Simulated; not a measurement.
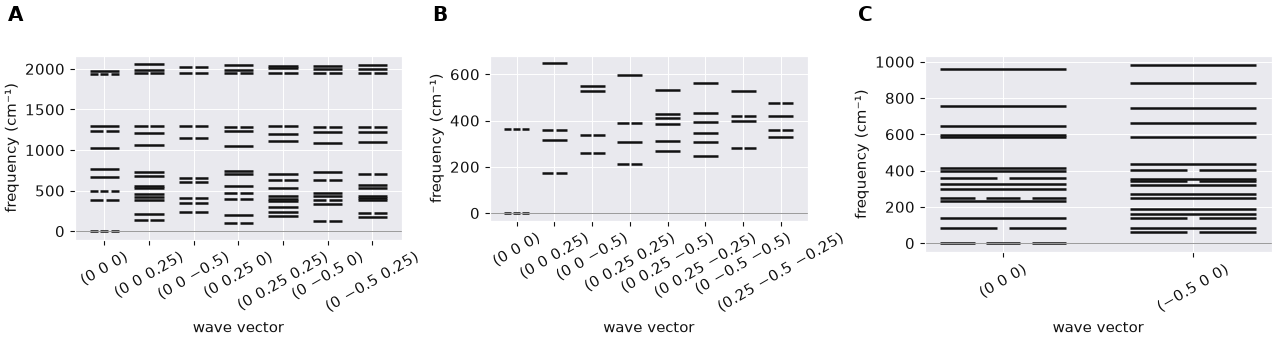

Each panel shows the phonon frequencies at several wave vectors (in fractions of the reciprocal vectors of the given cell) for one of these solids: BeH₂, I-42d (No. 122), 8.3 Å³/atom; MgO, Fm-3m (No. 225), 9.6 Å³/atom; Ta₂O₅, Amm2 (No. 38), 18.6 Å³/atom.

Calculation: harmonic phonon frequencies at the irreducible points of a q mesh with atoms at rest in the given cell, q in fractions of the reciprocal cell vectors, no long-range term at q = 0, imaginary frequencies are negative, the first points where there are many; plane waves with PAW datasets. Level: PBE, no spin polarisation.

Match the panels to the solids.

Answer. A is BeH₂ (modes from 0.0 to 2056.6 cm⁻¹); B is MgO (modes from 0.0 to 647.2 cm⁻¹); C is Ta₂O₅ (modes from 0.0 to 981.4 cm⁻¹).

For Ta₂O₅, limits of the calculation: vibrations at or below zero.

Time and hardware: 3 timed runs behind this (PBE phonon) took 5 to 24 min of wall time each, on 1 to 4 threads of Arm Neoverse V2 or Intel Xeon Platinum 8259CL (Skylake/Cascade Lake). The hosts were shared with other jobs. The program was a development build.
